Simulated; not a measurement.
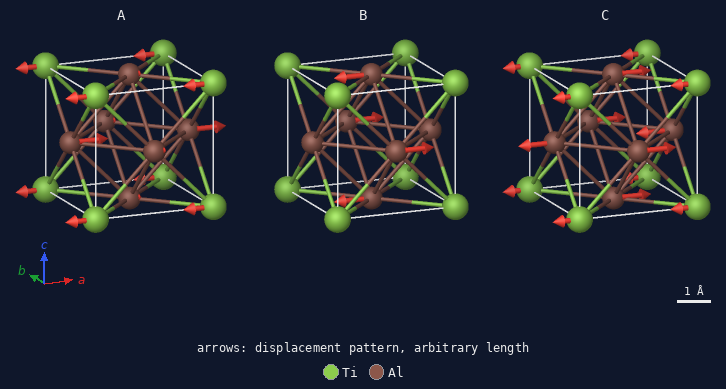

Modes of crystalline TiAl₃ (a generated structure), space group Pm-3m (No. 221), at the zone centre (one member of each degenerate set). The red arrows give the relative displacements of the atoms. Style: ball-and-stick. Shown: the cell of the calculation, slightly off an axis.

The calculation used DFT PBE, scalar-relativistic, plane waves, PAW.

The frequencies depend somewhat on the k-mesh and the smearing.

### Give the symmetry species and the selection rules of each.

A is T₁u, infrared-active by symmetry (252 cm⁻¹). B is T₂u, silent by symmetry (neither infrared- nor Raman-active) (271 cm⁻¹). C is T₁u, infrared-active by symmetry (341 cm⁻¹). The crystal has a centre of inversion, so no mode is both. In a metal the free carriers screen the infrared response.

Cost: the PBE phonon run behind this took 3.9 min (wall time) on one thread of AMD EPYC 9R45 (Zen 5), with a peak memory of 1.1 GiB. The host was shared, so the time is rough. The program was a development build.
